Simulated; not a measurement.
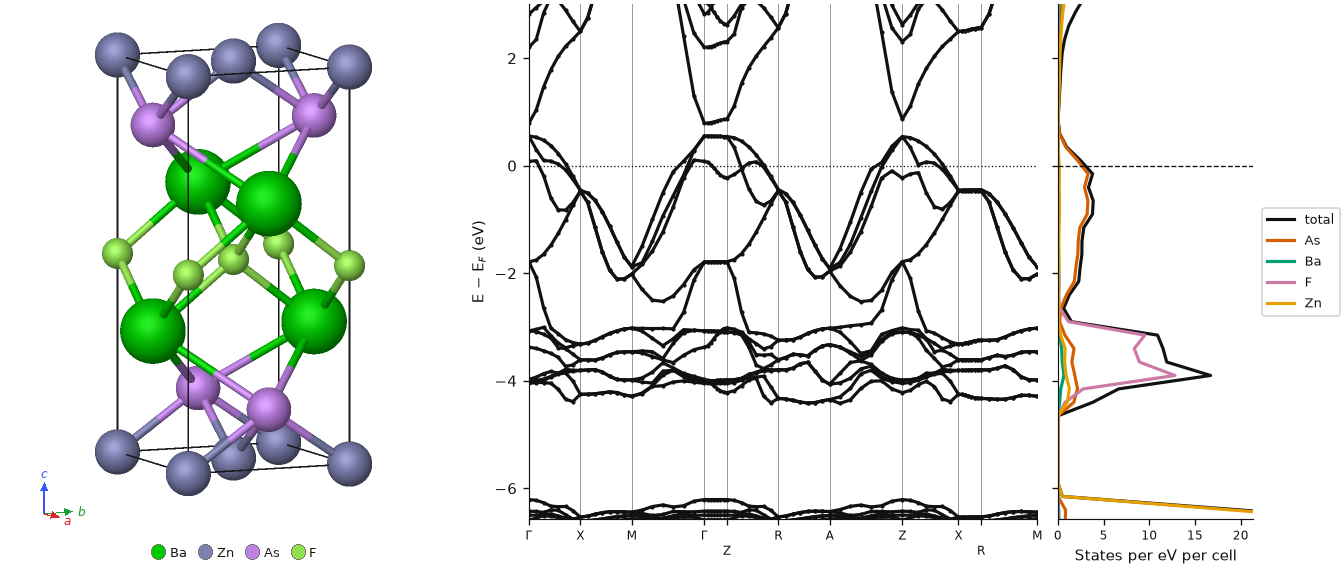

Describe the figure.

Band structure and density of states of BaZnAsF, space group P4/nmm (No. 129), 8 atoms in the cell, cell charge +1 e, beside the structure. Method: DFT with LDA, PAW plane waves, no spin polarisation, 8×8×4 k mesh, 420 eV cutoff. Energies are counted from the Fermi level. The path runs straight from each named point to the next. The partial curves are projected on Löwdin-orthogonalised atomic shells; they sum to less than the total at higher energies, where shells without a projector contribute.

A metal: 3 bands cross the Fermi level along this path. Bands cross the Fermi level on Γ–X, M–Γ, Γ–Z, Z–R, A–Z and Z–X, and not on X–M, R–A, X–R and R–M. At Z the nearest levels lie 0.23 eV below and 0.54 eV above the Fermi level. The density of states at the Fermi level isn't well fixed here: it changes fast, and within 0.3 eV it runs from 1.3 to 3.8 per eV and cell.

The structure was built from a prototype or by substitution, so it need not be a known phase. The electron count is odd and the run has no spin polarisation, so a magnetic state may lie lower. The atoms aren't at rest in this cell (largest force 1.4 eV/Å), so the relaxed material can differ. The cell carries a charge of +1 e on a uniform background.

Cost: the run behind this (8 atoms in its input) took 72 s (wall time) on one thread of AMD EPYC 9R45 (Zen 5). The command was `dft run input.yaml --threads 1 --pin off --max-ram 2560MiB --backend cpu --events-out ev --progress --plain --runs-dir out`. The host was shared with other jobs. The program was a development build.
